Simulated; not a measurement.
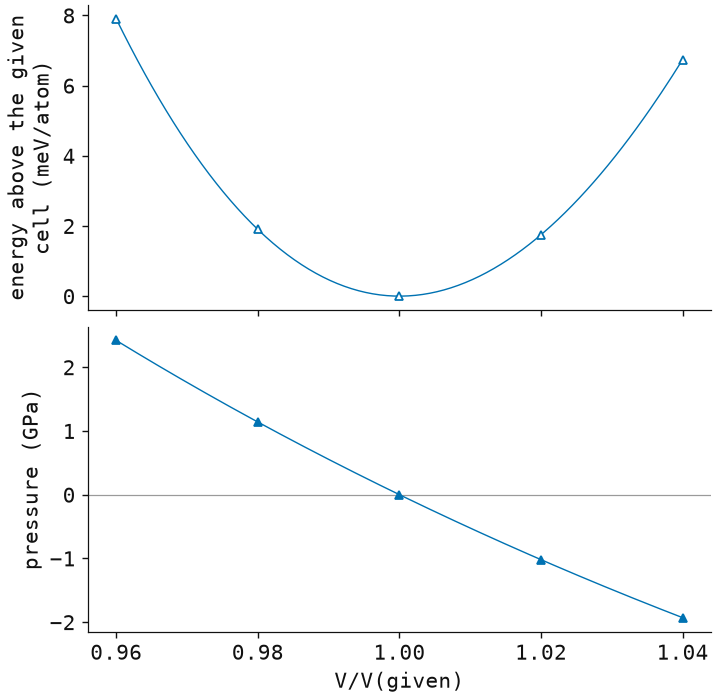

The figure shows the energy above the given cell and pressure against V/V(given) for CdTe, space group Fm-3m (No. 225) (cell built by us, not taken from a database).

Cell as given: a = 4.256 Å, b = 4.256 Å, c = 4.256 Å, α = 60.00°, β = 60.00°, γ = 60.00°; 2 atoms.

Computed with an electronic-structure code: plane-wave density functional theory, PAW datasets, Gaussian smearing 0.05 eV: equation of state, the given zero-pressure cell scaled in volume with shape and atoms relaxed (as far as symmetry leaves them free). Level: revPBE with D4, no spin polarisation. The state reached is without moments.

```csv
setting,value
exact exchange fraction,0
fraction rule,fixed
exchange screening,0 1/Å
wave cutoff,420 eV
k mesh,6×6×6
```

V(given) is 27.25 Å³/atom.

Tabulate the plotted points.

```
V/V(given)  energy above the given cell (meV/atom)  pressure (GPa)
      0.96                                    7.90            2.42
      0.98                                    1.90            1.14
      1.00                                    0.00            0.00
      1.02                                    1.75           -1.02
      1.04                                    6.74           -1.93
```

Note: no spin-orbit coupling, which matters for these elements.

Cost: 5 of the runs behind this (inputs of 2 atoms) needed 0.57 to 0.58 s of wall time each (median 0.57 s), on 4 threads of Arm Neoverse V1. Launch command: `dft run input.yaml --threads 4 --pin off --max-ram 8192MiB --backend cpu --events-out ev --progress --plain --runs-dir out`. The hosts were shared, and the program was a development build.
